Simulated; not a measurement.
Re

Input file:

```
crystal:
  lattice:
    - [-1.552725411, 1.552725411, 1.552725411]
    - [1.552725411, -1.552725411, 1.552725411]
    - [1.552725411, 1.552725411, -1.552725411]
  atoms:
    - { symbol: Re, position: [0.0, 0.0, 0.0] }
kpoints:
  mp_grid: { grid: [15, 15, 15] }
scf:
  occupations: { method: fermi_dirac, width: 0.05 }
hamiltonian:
  xc: pbe
  pseudopotentials: { kind: paw, paw: { folder: soft_1 } }
output:
  forces: true
  stress: true
  write_density: true
  write_potential: true
  elf: true
  volumetric_format: npy
relax:
  f_tol: 0.005
  max_steps: 80
  cell: {}
```

Launched as:

```sh
dft run input.yaml --threads 1 --pin off --max-ram 2048MiB --backend cpu --events-out ev --progress --plain --runs-dir out
```

Below, planes, directions and counts refer to the conventional cell (a = 3.11 Å, b = 3.11 Å, c = 3.11 Å, α = 90.00°, β = 90.00°, γ = 90.00°).

The fields are those of the relaxed geometry.

Space group Im-3m; a generated structure, not necessarily the stable one; computed without spin polarisation; PAW files of the earlier set (soft_1).

Method: DFT, PBE, PAW with the program's earlier generated frozen-core files (soft_1), scalar-relativistic.

What can the converged valence pseudo-density and electron localisation function tell about the bonding?

Answer. Re–Re (2.70 Å): ρ at the midpoint is about 0.47 e/Å³; the ELF is about 0.40 at the midpoint.

Does the calculation give a band gap?

Answer. It has no gap at the Fermi level in this calculation.

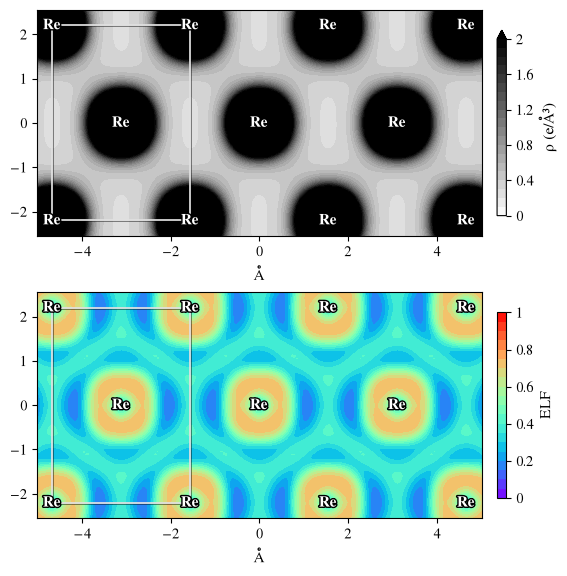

Computed valence pseudo-density and electron localisation function on the (11̄0) plane of the conventional cell, in this order. 

In a PAW calculation such maps are meaningful between the atoms, not at the nuclei.

Run time: the run behind this took 5.1 s of wall time on one thread of Arm Neoverse V2, with a peak memory of 0.28 GiB. The host was shared with other jobs. The program was a development build.
